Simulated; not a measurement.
## Two runs on NiGe

System: NiGe (R-3m, 2 atoms in the cell).
Method of run 1: DFT r2SCAN, scalar-relativistic, plane waves, PAW, spin-polarised.

The structure was built on a prototype by a generator; it need not be a known phase. Text and figures count atoms from 1; the logs count them from 0 in places.

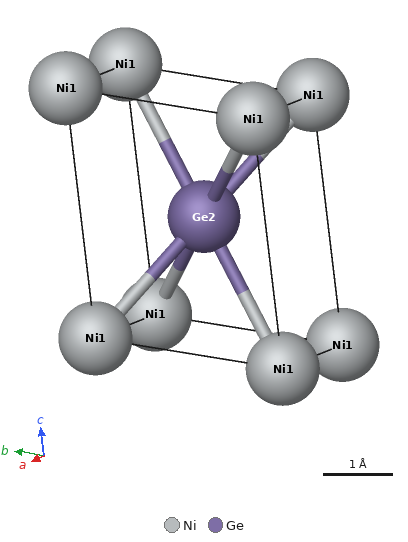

Fig. 1: The structure as given in the input (ball-and-stick view of the reduced cell, seen slightly off an axis; atoms are numbered from 1 in the order of the input).

### Input file, run 1
```yaml
crystal:
  lattice:
    - [1.506893814, 1.506893814, 3.5312425042]
    - [1.506893814, 3.5312425042, 1.506893814]
    - [3.5312425042, 1.506893814, 1.506893814]
  atoms:
    - { symbol: Ni, position: [0.0, 0.0, 0.0], spin: 2.5 }
    - { symbol: Ge, position: [0.5, 0.5, 0.5] }
basis:
  ecutwfc: 500
kpoints:
  mp_grid: { grid: [18, 18, 18] }
hamiltonian:
  xc: r2scan
scf:
  occupations: { method: gaussian, width: 0.1 }
  lower_state_search: "off"
output:
  forces: true
  stress: true
  eigenvalues: true
  populations: true
magnetization:
  spin_polarized: true
```

Launched with:
```bash
dft run input.yaml --threads 1 --pin off --max-ram 2560MiB --backend cpu --events-out ev --progress --plain --runs-dir out
```

Hardware: 1 thread of Intel Xeon @ 2.70GHz, 189 GiB of memory available, shared host.

### Output, shortened to warnings, some set-up lines, iterations and results (run 1)
```
WARN: the starting moments were not kept: the SCF closed with an absolute magnetisation of 2.4e-5 μB, where they sum to 2.5 μB in size (1 site). That is at most 0.1 of that sum. Measured as dr2_m measures the in/out step, that magnetisation stands 1.0e-9 eV from none, at or under the dr2_threshold of 1.0e-7 eV: it is no larger than a step whose dr2_m would equal this threshold. The system may …
Basis set: ecut = 500 eV, 679 PW (Γ), FFT grids on a1−a3, a2−a3, a3, exchange–correlation on 96×96×128 points (64 copies of the dense FFT grid, shifted against one another)
Symmetry: 12 space group operations
k-points: 580 of 5832
Initial density: superposition of atomic densities (chi_scale 0.1, normalization cell)
[...]
SCF iter   1: F=-10144.506016 eV  HF=-10147.662518 eV  |F-HF|=3.16e0  |Δ(HF+E_count)|=         —  Δρ=2.23e-1 (↑8.28e-2 ↓2.23e-1)  dr2=5.04e0  dr2_τ=6.29e-2  dr2_m=5.59e0  …
SCF iter   2: F=-10147.899508 eV  HF=-10147.685336 eV  |F-HF|=2.14e-1  |Δ(HF+E_count)|=   2.28e-2  Δρ=9.85e-2 (↑9.46e-2 ↓9.85e-2)  dr2=3.04e-1  dr2_τ=9.58e-3  dr2_m=2.23e0  …
SCF iter   3: F=-10147.844988 eV  HF=-10147.887389 eV  |F-HF|=4.24e-2  |Δ(HF+E_count)|=   2.02e-1  Δρ=9.20e-2 (↑6.60e-2 ↓9.20e-2)  dr2=4.37e-1  dr2_τ=7.13e-3  dr2_m=1.50e0  …
SCF iter   4: F=-10147.611939 eV  HF=-10147.978978 eV  |F-HF|=3.67e-1  |Δ(HF+E_count)|=   9.16e-2  Δρ=7.65e-2 (↑7.65e-2 ↓1.90e-2)  dr2=7.03e-1  dr2_τ=4.11e-3  dr2_m=5.26e-1  …
SCF iter   5: F=-10148.094968 eV  HF=-10148.013162 eV  |F-HF|=8.18e-2  |Δ(HF+E_count)|=   3.42e-2  Δρ=5.10e-2 (↑5.10e-2 ↓3.84e-2)  dr2=2.86e-2  dr2_τ=3.15e-3  dr2_m=4.90e-1  …
[... 19 lines ...]
SCF iter  25: F=-10148.179455 eV  HF=-10148.179455 eV  |F-HF|=1.78e-8  |Δ(HF+E_count)|=   3.03e-6  Δρ=9.78e-6 (↑9.78e-6 ↓3.58e-6)  dr2=2.99e-8  dr2_τ=6.89e-11  dr2_m=2.95e-9  …
SCF iter  26: F=-10148.179455 eV  HF=-10148.179455 eV  |F-HF|=9.10e-8  |Δ(HF+E_count)|=   9.03e-8  Δρ=6.43e-6 (↑6.43e-6 ↓3.31e-6)  dr2=2.40e-9  dr2_τ=2.13e-11  dr2_m=5.27e-9  …
SCF iter  27: F=-10148.179455 eV  HF=-10148.179455 eV  |F-HF|=2.00e-9  |Δ(HF+E_count)|=   1.51e-7  Δρ=2.57e-6 (↑1.63e-6 ↓2.57e-6)  dr2=2.67e-9  dr2_τ=1.12e-11  dr2_m=7.73e-11 …
SCF iter  28: F=-10148.179455 eV  HF=-10148.179455 eV  |F-HF|=4.00e-10  |Δ(HF+E_count)|=   9.32e-9  Δρ=5.09e-7 (↑5.09e-7 ↓4.57e-7)  dr2=5.16e-11  dr2_τ=1.61e-12  …
SCF 1 converged in 28 iterations: F = -10148.179455 eV  dr2 = 5.16e-11
this state was not tested for a lower state beside it, because the mixer in use, unlike msr1, does not test its closes by its own steps (another_mixer; see scf.mixing.algorithm and scf.lower_state_search)
SCF converged after 28 iterations
Magnetization: -0.0000 μB (16.0000 up, 16.0000 down)
Absolute magnetization: 0.0000 μB (∫|ρ↑−ρ↓|, with the PAW one-centre terms)
Spin contamination: 0.0000 ħ² per cell (⟨S²⟩ above its minimum at these occupations)
Per-site moments (μB) at R_I (Å): [(-1.9819174497244756e-5, 1.0355127673922881), (-1.5117779374799024e-6, 1.0355127673922881)]
Free energy (F): -10148.179455 eV
Harris-Foulkes:  -10148.179455 eV  (|F-HF|=4.00e-10)
Internal energy: -10148.171643 eV  (E = F + TS)
E sigma→0 (E₀):  -10148.175549 eV
Entropy (-TS):   -0.007813 eV (-3.906 meV/atom)
Fermi energy:    15.419455 eV
--- Per-component energies (eV) ---
  E_band       = -418.327343
  E_kinetic    = 395.882442
  E_local      = -5750.293942  (includes V_loc(G=0)·N_el)
  E_nonlocal   = 1066.325365
  E_hartree    = 2469.368539
  E_xc         = -147.754352
  E_vxc        = -184.815967  (∫ρ·V_xc dr)
  E_paw        = -3683.994514  (= ΣΔE_a)
  E_vpaw       = -896.666014  (= ΣTr[D̂ρ^β])
  E_aug_tail   = 0.000249  (compensation charges beyond the density's cutoff)
  E_vtau       = 12.503329  (kinetic-family band-sum trace: ∫τ·v_τ [+ j·A + Jᵃ·Aᵃ] dr)
  E_ewald      = -4496.319596
  E_core_change = -1.385834  (= ΣΔE_core)
  E_smearing   = -0.007813  (= −TS)
  E_closure    = 0.000000  (closes the sum)
  Σ components = -10148.179455   (vs F -10148.179455, Δ=0.00e0)
--- Forces (eV/Å), atoms counted from 1 ---
  atom   1  Ni     0.00000000    -0.00000000    -0.00000000
  atom   2  Ge     0.00000000     0.00000000     0.00000000
  max |Σ_I F_I| component: 2.31e-29 eV/Å
--- Stress (GPa, compression-positive) ---
       -5.134635      -0.748032      -0.748032
       -0.748032      -5.134635      -0.748032
       -0.748032      -0.748032      -5.134635
  P = ⅓ Tr σ = -5.1346 GPa (-51.346 kbar)
--- Löwdin populations: 2 sites ---
  site symbol       q [e]    m [muB]
     0     Ni     17.4942    -0.0000
     1     Ge     14.3325    -0.0000
  spilling = 0.005418 (of n_electrons = 32.000000)
```

For run 2 the input was changed thus:
```diff
-    - { symbol: Ni, position: [0.0, 0.0, 0.0], spin: 2.5 }
+    - { symbol: Ni, position: [0.0, 0.0, 0.0] }
-  populations: true
-magnetization:
-  spin_polarized: true
```

What does this change do to the results?

The energy is the same within 0.01 meV per atom. The SCF takes 9 iterations against 28. On the same kind of shared host run 2 took about 0.17 times as long. The two runs start from different initial densities, which also moves the count.

### Output, shortened to warnings, some set-up lines, iterations and results (run 2)
```
Basis set: ecut = 500 eV, 679 PW (Γ), FFT grids on a1−a3, a2−a3, a3, exchange–correlation on 96×96×128 points (64 copies of the dense FFT grid, shifted against one another)
Symmetry: 12 space group operations
k-points: 580 of 5832
Initial density: superposition of atomic densities (neutral atoms: chi_scale 0, normalization atom), corrected by the library's trained network
[...]
SCF iter   1: F=-10148.050740 eV  HF=-10148.119497 eV  |F-HF|=6.88e-2  |Δ(HF+E_count)|=         —  Δρ=3.05e-2  dr2=1.81e-1  dr2_τ=4.42e-2  ethr=1.77e-3  ⟨swp⟩=4.6  Hψ=47051  …
SCF iter   2: F=-10148.079477 eV  HF=-10148.193921 eV  |F-HF|=1.14e-1  |Δ(HF+E_count)|=   7.44e-2  Δρ=2.42e-2  dr2=9.26e-2  dr2_τ=1.11e-3  ethr=5.65e-4  ⟨swp⟩=2.3  Hψ=24195  …
SCF iter   3: F=-10148.167964 eV  HF=-10148.180914 eV  |F-HF|=1.30e-2  |Δ(HF+E_count)|=   1.30e-2  Δρ=9.78e-3  dr2=1.89e-2  dr2_τ=7.91e-5  ethr=2.89e-4  ⟨swp⟩=2.0  Hψ=19119  …
SCF iter   4: F=-10148.179201 eV  HF=-10148.178979 eV  |F-HF|=2.22e-4  |Δ(HF+E_count)|=   1.94e-3  Δρ=2.02e-3  dr2=5.59e-4  dr2_τ=2.67e-5  ethr=5.89e-5  ⟨swp⟩=1.0  Hψ=17007  …
SCF iter   5: F=-10148.179142 eV  HF=-10148.179268 eV  |F-HF|=1.26e-4  |Δ(HF+E_count)|=   2.88e-4  Δρ=1.76e-3  dr2=5.55e-4  dr2_τ=3.45e-6  ethr=1.75e-6  ⟨swp⟩=2.1  Hψ=22378  …
SCF iter   6: F=-10148.179380 eV  HF=-10148.179436 eV  |F-HF|=5.64e-5  |Δ(HF+E_count)|=   1.69e-4  Δρ=9.10e-4  dr2=1.49e-4  dr2_τ=7.47e-7  ethr=1.73e-6  ⟨swp⟩=2.0  Hψ=17763  …
SCF iter   7: F=-10148.179451 eV  HF=-10148.179455 eV  |F-HF|=3.81e-6  |Δ(HF+E_count)|=   1.85e-5  Δρ=2.70e-4  dr2=1.41e-5  dr2_τ=2.25e-7  ethr=4.67e-7  ⟨swp⟩=2.2  Hψ=16716  …
SCF iter   8: F=-10148.179455 eV  HF=-10148.179455 eV  |F-HF|=7.54e-8  |Δ(HF+E_count)|=   2.84e-7  Δρ=4.04e-5  dr2=4.91e-7  dr2_τ=3.04e-9  ethr=4.41e-8  ⟨swp⟩=2.1  Hψ=15638  …
SCF iter   9: F=-10148.179455 eV  HF=-10148.179455 eV  |F-HF|=4.54e-9  |Δ(HF+E_count)|=   2.64e-7  Δρ=9.61e-6  dr2=2.02e-8  dr2_τ=3.88e-10  ethr=3.13e-10  ⟨swp⟩=6.1  Hψ=56791 …
SCF 1 converged in 9 iterations: F = -10148.179455 eV  dr2 = 2.02e-8
SCF converged after 9 iterations
Free energy (F): -10148.179455 eV
Harris-Foulkes:  -10148.179455 eV  (|F-HF|=4.54e-9)
Internal energy: -10148.171643 eV  (E = F + TS)
E sigma→0 (E₀):  -10148.175549 eV
Entropy (-TS):   -0.007812 eV (-3.906 meV/atom)
Fermi energy:    15.419403 eV
--- Per-component energies (eV) ---
  E_band       = -418.329518
  E_kinetic    = 395.882275
  E_local      = -5750.299714  (includes V_loc(G=0)·N_el)
  E_nonlocal   = 1066.327849
  E_hartree    = 2469.373249
  E_xc         = -147.754127
  E_vxc        = -184.815649  (∫ρ·V_xc dr)
  E_paw        = -3683.995993  (= ΣΔE_a)
  E_vpaw       = -896.665851  (= ΣTr[D̂ρ^β])
  E_aug_tail   = 0.000249  (compensation charges beyond the density's cutoff)
  E_vtau       = 12.503311  (kinetic-family band-sum trace: ∫τ·v_τ [+ j·A + Jᵃ·Aᵃ] dr)
  E_ewald      = -4496.319596
  E_core_change = -1.385834  (= ΣΔE_core)
  E_smearing   = -0.007812  (= −TS)
  E_closure    = 0.000000  (closes the sum)
  Σ components = -10148.179455   (vs F -10148.179455, Δ=0.00e0)
--- Forces (eV/Å), atoms counted from 1 ---
  atom   1  Ni    -0.00000000    -0.00000000    -0.00000000
  atom   2  Ge     0.00000000     0.00000000     0.00000000
  max |Σ_I F_I| component: 4.94e-29 eV/Å
--- Stress (GPa, compression-positive) ---
       -5.133732      -0.748041      -0.748041
       -0.748041      -5.133732      -0.748041
       -0.748041      -0.748041      -5.133732
  P = ⅓ Tr σ = -5.1337 GPa (-51.337 kbar)
```

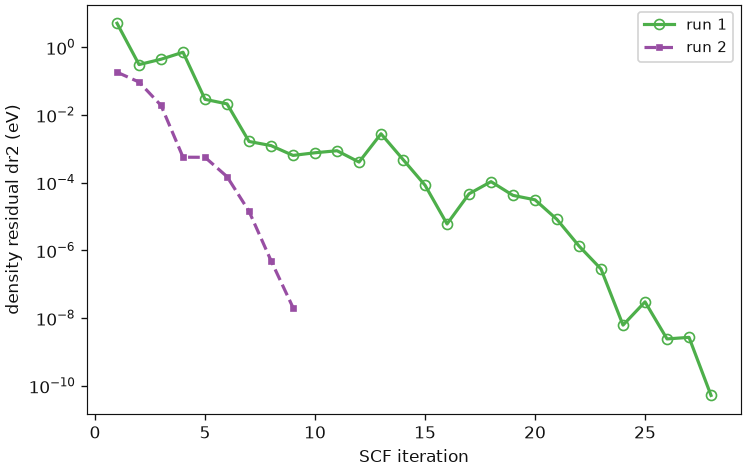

Fig. 2: Convergence of the two runs: density residual dr2 against the SCF iteration. Run 1 takes 28 iterations in all, and run 2 takes 9.

### The two runs side by side

| quantity | run 1 | run 2 |
| --- | --- | --- |
| outcome | converged | converged |
| free energy per atom (eV) | −5074.0897 | −5074.0897 |
| energy per atom, smearing taken to zero (eV) | −5074.0878 | −5074.0878 |
| gap on the mesh (eV) | 0.00 | 0.00 |
| net moment of the cell (μB) | 0.00 | – |
| absolute moment of the cell (μB) | 0.00 | – |
| pressure (GPa) | −5.13 | −5.13 |
| largest force (eV/Å) | 0.000 | 0.000 |
| SCF iterations | 28 | 9 |
| irreducible k-points | 580 | 580 |
| plane waves at Γ | 679 | 679 |
| wall time (shared host) | 3.1 min | 31 s |

For both runs: The cell is under a tension of 5.1 GPa at this level, so it is not at its equilibrium volume. For run 1: The electronic state found may not be the lowest one. Warnings: some starting moments were not kept; the state was not tested for a lower one. For run 2: The run has no spin polarisation, so a magnetic state may lie lower.
